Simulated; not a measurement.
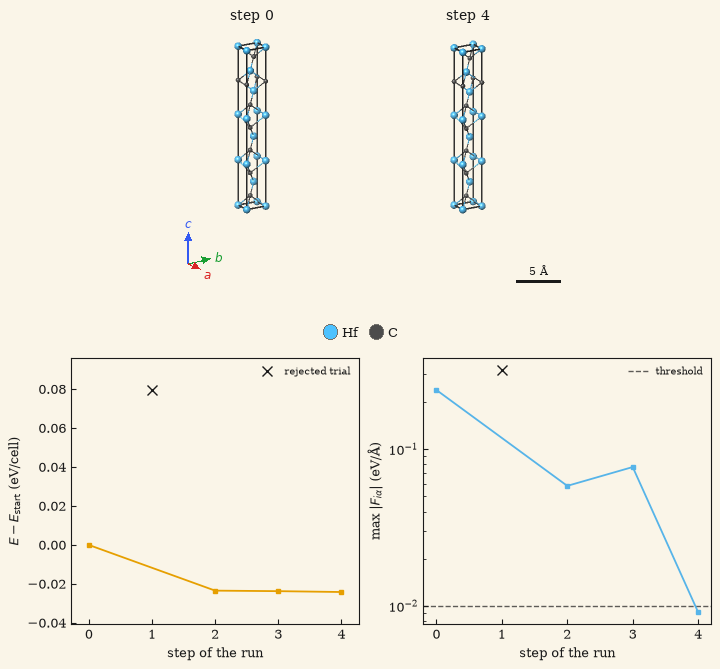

First and last geometry of a relaxation of solid HfC (a generated structure, set up in P-3m1), with the history of the run. A ball-and-stick model of the cell of the calculation, seen slightly off an axis.

Case: stacking ABABABC.

Level of theory: DFT PBEsol, scalar-relativistic, plane waves, PAW. Set-up: plane-wave cutoff 420 eV; k-point mesh 12 × 12 × 3; occupations gaussian; smearing width 0.1 eV; no spin polarisation; cell and atoms relaxed; force threshold 0.01 eV/Å; at most 45 steps.

Question: Read the history and describe the run.

Answer: The run was cut off at its time limit before the program reported convergence, but its last step already meets the force threshold: the largest component is 0.0091 eV/Å against 0.01 eV/Å. The pressure is within 0.04 GPa of its target. After 3 accepted moves (4 points after the start) the energy has fallen by 24.2 meV per cell of the calculation. The largest force component goes from 0.24 to 0.0091 eV/Å. The pressure goes from −0.07 to 0.04 GPa. The line search rejected the trial step at point 1 of the run, counted from 0. The largest moves relative to the cell, 0.012 Å, are those of C atoms. Largest moves by element: C 0.012 Å, Hf 0.005 Å. The volume changes by −0.1 %, with a = b 3.258 → 3.275 Å (+0.5 %), c 18.617 → 18.419 Å (−1.1 %). Near-neighbour distances that change, for instance: Hf–Hf 3.258 → 3.238 Å, Hf–Hf 3.258 → 3.275 Å. The space group stays P-3m1 (No. 164). The run took 9.8 min on 1 thread of Arm Neoverse V1, with other jobs on the host, peak memory 1 GiB.
